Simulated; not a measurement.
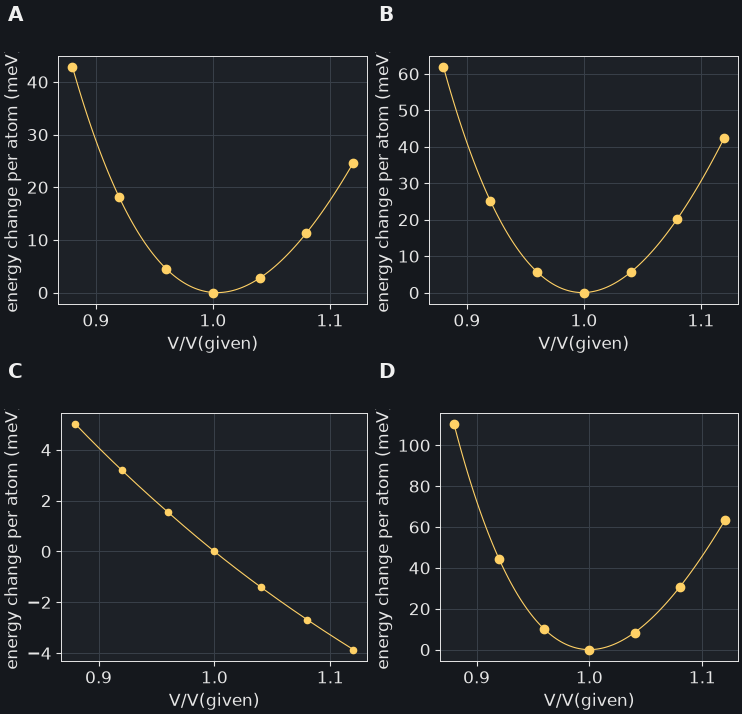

Each panel shows the energy change per atom against V/V(given) for one of these solids: Au, Pm-3m (No. 221), 22.3 Å³/atom; Hg, Fm-3m (No. 225), 153.9 Å³/atom; Mg, P6_3/mmc (No. 194), 23.5 Å³/atom; Se, Fd-3m (No. 227), 34.2 Å³/atom.

Computed with an electronic-structure code: plane-wave DFT, scalar-relativistic PAW made under PBE with cores redone for the functional, no dispersion; the given relaxed cell is scaled uniformly, energy at zero smearing counts from the unscaled cell, pressure at the given Fermi-Dirac smearing is positive in compression. Level: BLYP, no spin polarisation.

> Which panel belongs to which solid?

A is Mg (energy change per atom from 0.00 meV to 42.83 meV, V0 23.61 Å³/atom, B0 30.3 GPa); B is Se (energy change per atom from 0.00 meV to 61.87 meV, V0 34.17 Å³/atom, B0 32.9 GPa); C is Hg (energy change per atom from −3.86 meV to 5.01 meV); D is Au (energy change per atom from 0 meV to 110 meV, V0 22.33 Å³/atom, B0 81.9 GPa).

For Hg, limits of the calculation: no dispersion: the cell expands far past the measured one; the volumes run don't bracket the minimum of the energy, so any equilibrium value is extrapolated.

Run times: 28 timed runs behind this (BLYP equation of state) needed 0.83 to 3.4 s of wall time each (median 1.4 s), on 2 threads of Arm Neoverse V1 or Arm Neoverse V2 (where recorded). Some hosts were shared with other jobs. The program was a development build.
